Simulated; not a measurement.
**Cd$_{2}$SeS: geometry relaxation (part 1 of 2)**

- system: Cd$_{2}$SeS (R3m, 4 atoms in the cell)
- method: DFT, r2SCAN+rVV10, plane waves, PAW, no spin polarisation

The structure was built on a prototype by a generator; it need not be a known phase. The geometry comes from this level: PBEsol.

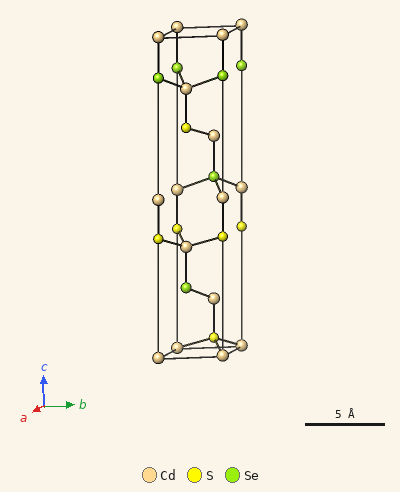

The starting structure (ball-and-stick view of the cell 3 times as large as that of the calculation, set on its symmetry axes, seen slightly off an axis).

## Key numbers

- outcome: converged
- space group (tolerance 0.01 Å): R3m (160)
- electrons treated: 62
- free energy: −22917.7581 eV
- Fermi energy: 7.491 eV
- gap on the k-point mesh: 1.12 eV
- pressure: 0.00 GPa
- final volume: 106.67 Å³
- largest force (length of the vector) at the end: 0.002 eV/Å
- final cell: a = 7.325 Å, b = 7.325 Å, c = 7.325 Å, α = 33.51°, β = 33.51°, γ = 33.51°
- hardware: 2 threads of Intel Xeon @ 2.50GHz (Skylake/Cascade Lake), 189 GiB of memory available, shared host
- wall time: 3.3 min (CPU time 5.2 min)
- peak memory: 0.79 GiB

## Input file
```yaml
crystal:
  lattice:
    - [2.1035574949, 1.2144894859, 6.880187449]
    - [-2.1035574949, 1.2144894859, 6.880187449]
    - [0.0, -2.4289789719, 6.880187449]
  atoms:
    - { symbol: Cd, position: [0.9964965318, 0.9964965318, 0.9964965318] }
    - { symbol: Cd, position: [0.503675176, 0.503675176, 0.503675176] }
    - { symbol: S, position: [0.6257581255, 0.6257581255, 0.6257581255] }
    - { symbol: Se, position: [0.1240701567, 0.1240701567, 0.1240701567] }
kpoints:
  mp_grid: { grid: [6, 6, 6] }
hamiltonian:
  xc: r2scan
  dispersion: rvv10
scf:
  occupations: { method: fermi_dirac, width: 0.03 }
relax:
  f_tol: 0.01
  cell: {}
  max_steps: 120
output:
  write_density: true
  write_potential: true
  elf: true
  volumetric_format: npy
```

Launch command:
```bash
dft run input.yaml --threads 2 --pin off --max-ram 2211MiB --backend cpu --events-out ev --progress --plain --runs-dir out
```

## What the program printed
```
basis.fft_grid_basis auto: the FFT boxes are laid along the combinations [[1, -1, 0], [0, 1, 0], [0, -1, 1]] of the cell's own vectors, 4.207, 7.296 and 4.207 Å long. The dense box has 36×60×36 points. Along the cell's own vectors, as sized, it would have 60×60×60, 2.78 times as many. Of the 6 symmetry operations that the crystal satisfies within crystal.symmetry.tolerance (time reversal apart; of a slab, those that keep its plane) the dense box along the cell's own vectors carries 6, and the one as laid loses 4 of those. basis.fft_grid_basis: typed keeps the cell's own vectors: state it where this run's energies or levels are differenced outside the engine with another run's, or held beside a run that keeps those vectors. Those combinations have planes normal to reciprocal vector 3, as the cell's own vectors have. Each planar average written beside output.write_density, output.write_potential has a row for each plane of the box: 36. The volumetric files lie along those combinations, not along the cell's own vectors: a cube or XSF file states them, and fields.json those of NumPy files.
Engine: dft, x86_64-unknown-linux-gnu
Pseudopotentials: kind: paw
Pseudopotential: Cd, paw, valence charge 20, recommended cutoff 500 eV (meta_gga), Cd.paw
Pseudopotential: S, paw, valence charge 6, recommended cutoff 500 eV (meta_gga), S.paw
Pseudopotential: Se, paw, valence charge 16, recommended cutoff 500 eV (meta_gga), Se.paw
Functional definition: r2SCAN+rVV10
  parameter k0 = 0.174
  parameter k1 = 0.065
  parameter a1 = 4.9479
  exchange = r2scan_x(k0 = k0, k1 = k1, a1 = a1)
  correlation = r2scan_c + rvv10(11.95, 0.0093)
Crystal: 4 atoms, lattice volume = 105.463 Å³
Basis set: ecut = 500 eV, 2713 PW (Γ), FFT grids on a1−a2, a2, −a2+a3, exchange–correlation on 144×240×144 points (64 copies of the dense FFT grid, shifted against one another)
Bands: 38, of which v1, the nominal top of the filled ones, is band 31 counted from 1 (30 counted from 0)
Symmetry: 6 space group operations
Space group: R3m (ITA 160), of the structure as read, at distance tolerance 4.7e-5 Å
k-points: 32 of 216 (time reversal used)
Non-local potential: Cd, projectors of the file, l = 0: 3, l = 1: 2, l = 2: 2, l = 3: 1
Non-local potential: S, projectors of the file, l = 0: 2, l = 1: 2, l = 2: 2
Non-local potential: Se, projectors of the file, l = 0: 2, l = 1: 2, l = 2: 3, l = 3: 1
PAW form: soft (Blöchl's): semilocal exchange-correlation on the pseudo side does not see the compensation charge
rVV10 density: all electrons in the spheres
PAW frozen core: Cd, regenerated for the run's functional (the file was generated under x = pbe(κ = 0.804, μ = 0.2195149727645171), c = pbe(β = 0.06672455060314922))
PAW frozen core: S, regenerated for the run's functional (the file was generated under x = pbe(κ = 0.804, μ = 0.2195149727645171), c = pbe(β = 0.06672455060314922))
PAW frozen core: Se, regenerated for the run's functional (the file was generated under x = pbe(κ = 0.804, μ = 0.2195149727645171), c = pbe(β = 0.06672455060314922))
PAW one-centre angular grid: Cd, 590 points (default); XC on 160 Gauss nodes
PAW one-centre angular grid: S, 302 points (default); XC on 160 Gauss nodes
PAW one-centre angular grid: Se, 590 points (default); XC on 160 Gauss nodes
Initial density: superposition of atomic densities (neutral atoms: chi_scale 0, normalization atom), corrected by the library's trained network
Initial wavefunctions: pseudopotential atomic-orbital guess
Functional: x = r2scan, c = r2scan + rvv10(b = 11.95, C = 0.0093); τ floored in thin density (d = 2e-4 eV/Å³)
SCF iter   1: F=—  HF=-22917.732402 eV  |F-HF|=—  |Δ(HF+E_count)|=         —  Δρ=5.43e-3  dr2=1.96e-2  dr2_τ=3.13e-2  ethr=1.77e-3  ⟨swp⟩=6.7  Hψ=4795  notcnv=0  defer=2
preconditioner: auto → Resta (q_TF=auto, 2.497 Å⁻¹)  ε∞=4.0  [insulator: Δε(μ)=1.147 eV  Ē_g=12.553 eV  σ=0.030 eV  W_gap=1.00  n_scr=28 (ndim 8)  ℏωp=21.7 eV  f_vac=0.168  D(μ)=0.00/eV (n_scr^D=0)  ε∞_Penn≈4.0]
SCF iter   2: F=—  HF=-22917.753105 eV  |F-HF|=—  |Δ(HF+E_count)|=   2.07e-2  Δρ=3.08e-3  dr2=4.75e-3  dr2_τ=8.87e-4  ethr=3.17e-5  ⟨swp⟩=2.1  Hψ=2201  notcnv=0  defer=73
SCF iter   3: F=—  HF=-22917.755203 eV  |F-HF|=—  |Δ(HF+E_count)|=   2.10e-3  Δρ=9.04e-4  dr2=6.58e-4  dr2_τ=5.59e-5  ethr=7.67e-6  ⟨swp⟩=2.1  Hψ=1497  notcnv=0  defer=73
SCF iter   4: F=—  HF=-22917.755445 eV  |F-HF|=—  |Δ(HF+E_count)|=   2.43e-4  Δρ=1.87e-4  dr2=4.60e-5  dr2_τ=4.41e-6  ethr=1.06e-6  ⟨swp⟩=2.0  Hψ=1879  notcnv=0  defer=73
SCF iter   5: F=—  HF=-22917.755573 eV  |F-HF|=—  |Δ(HF+E_count)|=   1.28e-4  Δρ=8.25e-5  dr2=1.01e-5  dr2_τ=2.11e-7  ethr=7.41e-8  ⟨swp⟩=2.0  Hψ=1879  notcnv=0  defer=73
SCF iter   6: F=—  HF=-22917.755576 eV  |F-HF|=—  |Δ(HF+E_count)|=   2.73e-6  Δρ=3.04e-5  dr2=8.01e-7  dr2_τ=5.06e-8  ethr=1.64e-8  ⟨swp⟩=2.0  Hψ=1670  notcnv=0  defer=73
SCF iter   7: F=-22917.755576 eV  HF=-22917.755576 eV  |F-HF|=1.80e-8  |Δ(HF+E_count)|=   5.47e-8  Δρ=7.99e-6  dr2=7.38e-8  dr2_τ=3.22e-9  ethr=1.61e-10  ⟨swp⟩=6.6  Hψ=8077  notcnv=0
SCF 1 converged in 7 iterations: F = -22917.755576 eV  dr2 = 7.38e-8
  greatest PAW one-centre occupation: 1.001 electrons in one spin orbital (limit 2), on the Cd atom at site 0 (counted from 0), in its partial waves of l = 1
relax step   1: F+E_penalty+E_count = -22917.75557618 eV  Δ(F+E_penalty+E_count) = +0.000e0 eV  max|allowed force component| = 1.643e-2 eV/Å  Δτ_max = 0.0000 Å  P = +0.682 GPa  Ω = 105.463 Å³  (7 SCF iters, dr2 threshold 1.00e-7 eV, accepted)
Crystal: 4 atoms, lattice volume = 106.968 Å³
Basis set: ecut = 500 eV, 2743 PW (Γ), FFT grids on a1−a2, a2, −a2+a3, exchange–correlation on 144×240×144 points (64 copies of the dense FFT grid, shifted against one another)
rVV10 density: all electrons in the spheres
Initial density: handed on by an earlier stage of this run
Initial wavefunctions: those handed on with the density
iter 1 solved again at ethr=1.17e-6 eV; its pass at ethr=3.10e-3 eV (dr2=7.26e-4 eV) is discarded
SCF iter   1: F=—  HF=-22917.744989 eV  |F-HF|=—  |Δ(HF+E_count)|=         —  Δρ=7.52e-4  dr2=7.25e-4  dr2_τ=1.10e-2  ethr=1.17e-6  ⟨swp⟩=2.0  Hψ=5686  notcnv=0
preconditioner: auto → Resta (q_TF=auto, 2.491 Å⁻¹)  ε∞=4.0  [insulator: Δε(μ)=1.134 eV  Ē_g=12.448 eV  σ=0.030 eV  W_gap=1.00  n_scr=28 (ndim 8)  ℏωp=21.5 eV  f_vac=0.169  D(μ)=0.00/eV (n_scr^D=0)  ε∞_Penn≈4.0]
SCF iter   2: F=—  HF=-22917.757412 eV  |F-HF|=—  |Δ(HF+E_count)|=   1.24e-2  Δρ=3.74e-4  dr2=2.14e-4  dr2_τ=1.46e-5  ethr=1.17e-6  ⟨swp⟩=2.1  Hψ=2435  notcnv=0
SCF iter   3: F=—  HF=-22917.757509 eV  |F-HF|=—  |Δ(HF+E_count)|=   9.71e-5  Δρ=2.05e-4  dr2=6.82e-5  dr2_τ=1.37e-6  ethr=3.46e-7  ⟨swp⟩=2.1  Hψ=1961  notcnv=0
SCF iter   4: F=—  HF=-22917.757499 eV  |F-HF|=—  |Δ(HF+E_count)|=   1.04e-5  Δρ=4.79e-5  dr2=3.70e-6  dr2_τ=1.84e-7  ethr=1.10e-7  ⟨swp⟩=2.0  Hψ=1792  notcnv=0
SCF iter   5: F=—  HF=-22917.757499 eV  |F-HF|=—  |Δ(HF+E_count)|=   2.48e-8  Δρ=2.52e-5  dr2=6.61e-7  dr2_τ=3.42e-8  ethr=5.97e-9  ⟨swp⟩=2.0  Hψ=1952  notcnv=0
SCF iter   6: F=-22917.757499 eV  HF=-22917.757499 eV  |F-HF|=5.12e-8  |Δ(HF+E_count)|=   1.10e-8  Δρ=1.46e-5  dr2=1.97e-7  dr2_τ=4.79e-9  ethr=6.45e-10  ⟨swp⟩=8.0  Hψ=7988  notcnv=0
SCF 2 converged in 6 iterations: F = -22917.757499 eV  dr2 = 1.97e-7
  greatest PAW one-centre occupation: 1.002 electrons in one spin orbital (limit 2), on the Cd atom at site 0 (counted from 0), in its partial waves of l = 1
relax step   2: F+E_penalty+E_count = -22917.75749879 eV  Δ(F+E_penalty+E_count) = -1.923e-3 eV  max|allowed force component| = 2.373e-2 eV/Å  Δτ_max = 0.0014 Å  P = -0.168 GPa  Ω = 106.968 Å³  energy of the carried Pulay correction = -4.113e-4 eV  (6 SCF iters, dr2 threshold 4.00e-7 eV, accepted)
Crystal: 4 atoms, lattice volume = 106.674 Å³
rVV10 density: all electrons in the spheres
iter 1 solved again at ethr=2.31e-7 eV; its pass at ethr=3.10e-3 eV (dr2=1.43e-4 eV) is discarded
SCF iter   1: F=—  HF=-22917.756181 eV  |F-HF|=—  |Δ(HF+E_count)|=         —  Δρ=3.14e-4  dr2=1.47e-4  dr2_τ=2.36e-3  ethr=2.31e-7  ⟨swp⟩=2.3  Hψ=5517  notcnv=0
preconditioner: auto → Resta (q_TF=auto, 2.492 Å⁻¹)  ε∞=4.0  [insulator: Δε(μ)=1.108 eV  Ē_g=12.473 eV  σ=0.030 eV  W_gap=1.00  n_scr=28 (ndim 8)  ℏωp=21.6 eV  f_vac=0.166  D(μ)=0.00/eV (n_scr^D=0)  ε∞_Penn≈4.0]
SCF iter   2: F=—  HF=-22917.757658 eV  |F-HF|=—  |Δ(HF+E_count)|=   1.48e-3  Δρ=1.37e-4  dr2=1.79e-5  dr2_τ=2.49e-6  ethr=2.31e-7  ⟨swp⟩=2.0  Hψ=2208  notcnv=0
SCF iter   3: F=—  HF=-22917.757797 eV  |F-HF|=—  |Δ(HF+E_count)|=   1.40e-4  Δρ=7.41e-5  dr2=6.27e-6  dr2_τ=4.21e-7  ethr=2.89e-8  ⟨swp⟩=2.7  Hψ=2229  notcnv=0
SCF iter   4: F=—  HF=-22917.757797 eV  |F-HF|=—  |Δ(HF+E_count)|=   2.45e-7  Δρ=2.00e-5  dr2=7.94e-7  dr2_τ=2.77e-8  ethr=1.01e-8  ⟨swp⟩=2.0  Hψ=1388  notcnv=0
SCF iter   5: F=-22917.757797 eV  HF=-22917.757797 eV  |F-HF|=1.56e-8  |Δ(HF+E_count)|=   9.91e-8  Δρ=6.26e-6  dr2=6.11e-8  dr2_τ=3.67e-9  ethr=1.17e-10  ⟨swp⟩=6.0  Hψ=7453  notcnv=0
SCF 3 converged in 5 iterations: F = -22917.757797 eV  dr2 = 6.11e-8
relax step   3: F+E_penalty+E_count = -22917.75779736 eV  Δ(F+E_penalty+E_count) = -2.986e-4 eV  max|allowed force component| = 1.496e-3 eV/Å  Δτ_max = 0.0028 Å  P = -0.004 GPa  Ω = 106.674 Å³  energy of the carried Pulay correction = -3.314e-4 eV  (5 SCF iters, dr2 threshold 7.23e-8 eV, accepted)
rVV10 density: all electrons in the spheres
Initial wavefunctions: pseudopotential atomic-orbital guess (no wavefunctions were taken with the density)
iter 1 solved again at ethr=7.30e-8 eV; its pass at ethr=3.10e-3 eV (dr2=4.53e-5 eV) is discarded
SCF iter   1: F=—  HF=-22917.758028 eV  |F-HF|=—  |Δ(HF+E_count)|=         —  Δρ=2.35e-5  dr2=1.13e-7  dr2_τ=6.33e-7  ethr=7.30e-8  ⟨swp⟩=3.0  Hψ=7999  notcnv=0
preconditioner: auto → Resta (q_TF=auto, 2.492 Å⁻¹)  ε∞=4.0  [insulator: Δε(μ)=1.117 eV  Ē_g=12.471 eV  σ=0.030 eV  W_gap=1.00  n_scr=28 (ndim 8)  ℏωp=21.6 eV  f_vac=0.166  D(μ)=0.00/eV (n_scr^D=0)  ε∞_Penn≈4.0]
SCF iter   2: F=—  HF=-22917.758146 eV  |F-HF|=—  |Δ(HF+E_count)|=   1.18e-4  Δρ=1.22e-5  dr2=4.41e-8  dr2_τ=3.64e-8  ethr=1.83e-10  ⟨swp⟩=2.0  Hψ=2199  notcnv=0
SCF iter   3: F=—  HF=-22917.758146 eV  |F-HF|=—  |Δ(HF+E_count)|=   1.20e-7  Δρ=1.48e-6  dr2=4.43e-9  dr2_τ=3.22e-10  ethr=7.12e-11  ⟨swp⟩=2.0  Hψ=1782  notcnv=0
SCF iter   4: F=—  HF=-22917.758146 eV  |F-HF|=—  |Δ(HF+E_count)|=  4.15e-10  Δρ=7.70e-7  dr2=9.48e-10  dr2_τ=1.01e-10  ethr=7.15e-12  ⟨swp⟩=2.0  Hψ=1952  notcnv=0
SCF iter   5: F=-22917.758146 eV  HF=-22917.758146 eV  |F-HF|=3.64e-12  |Δ(HF+E_count)|=  3.75e-10  Δρ=2.65e-7  dr2=3.59e-11  dr2_τ=1.82e-11  ethr=1.00e-12  ⟨swp⟩=4.1  Hψ=6066  notcnv=0
SCF 4 converged in 5 iterations: F = -22917.758146 eV  dr2 = 3.59e-11
relax step   4: F+E_penalty+E_count = -22917.75814624 eV  Δ(F+E_penalty+E_count) = -3.489e-4 eV  max|allowed force component| = 1.507e-3 eV/Å  Δτ_max = 0.0000 Å  P = -0.001 GPa  Ω = 106.674 Å³  stress off target by 1.88e-3 GPa  SCF on the basis re-selected at this cell (its energy is not comparable with the rows above)  (5 SCF iters)
```

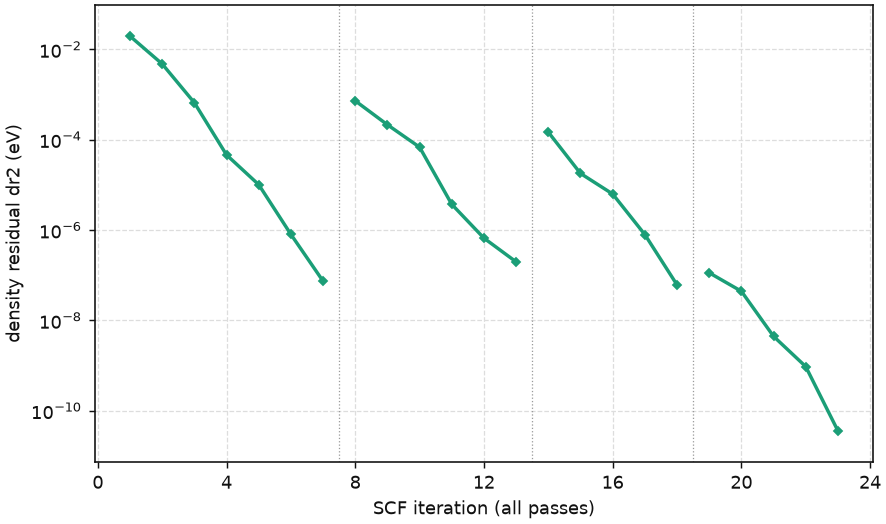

Convergence of the self-consistent field: density residual dr2 against the SCF iteration. The dotted lines part the SCF passes of the relaxation: geometry steps, rejected trials and re-solves on a re-selected basis. The passes take 7, 6, 5 and 5 iterations.

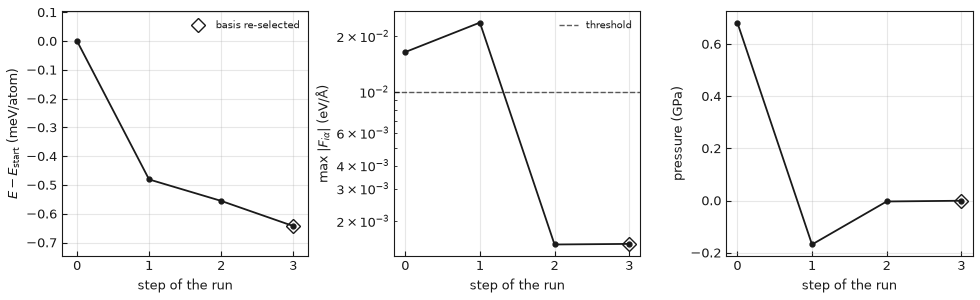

Progress of the relaxation, step by step (the first geometry is step 0 here and step 1 in the log). The energy falls by 0.6 meV per atom in 2 geometry steps. Largest force component: 0.016 eV/Å at the start, 0.0015 eV/Å at the end. Pressure: 0.68 GPa at the start and 0.00 GPa at the end. No atom moves by more than 0.005 Å relative to the cell. A last SCF at the same geometry on a re-selected plane-wave basis shifts the energy by −0.1 meV per atom.
